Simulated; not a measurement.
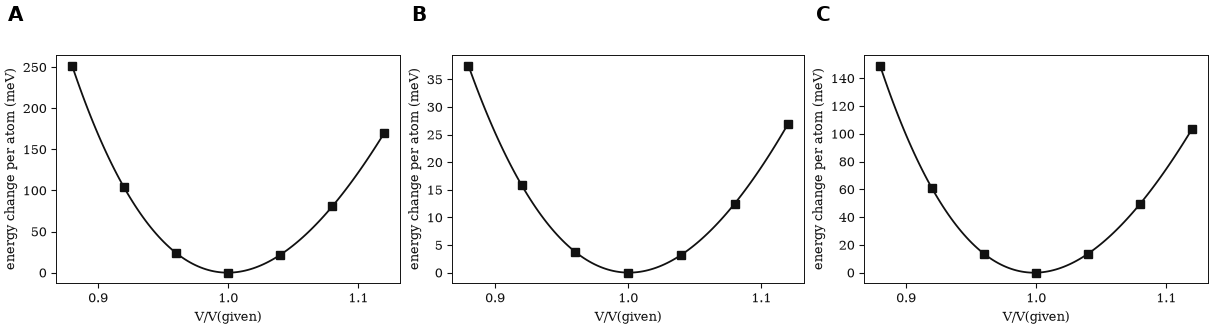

Each panel shows the energy change per atom against V/V(given) for one of these solids: Ca, Im-3m (No. 229), 44.0 Å³/atom; Cr, P6_3/mmc (No. 194), 12.1 Å³/atom; W, P6_3/mmc (No. 194), 16.7 Å³/atom.

Computed with an electronic-structure code: plane-wave DFT, scalar-relativistic PAW made under PBE with cores redone for the functional, no dispersion; the given relaxed cell is scaled uniformly, energy at zero smearing counts from the unscaled cell, pressure at the given Fermi-Dirac smearing is positive in compression. Level: revPBE, no spin polarisation.

> Match the panels to the solids.

A is W (energy change per atom from 0 meV to 252 meV, V0 16.68 Å³/atom, B0 273 GPa); B is Ca (energy change per atom from 0.00 meV to 37.51 meV, V0 43.98 Å³/atom, B0 16 GPa); C is Cr (energy change per atom from 0 meV to 149 meV, V0 12.1 Å³/atom, B0 226 GPa).

For Cr, limits of the calculation: held non-magnetic: a magnetic state may lie lower.

Cost: 21 timed runs behind this (revPBE equation of state) took 0.76 to 2.8 s of wall time each (median 1.6 s), on 2 threads of Arm Neoverse V1 (where recorded). Some hosts were shared with other jobs. The program was a development build.
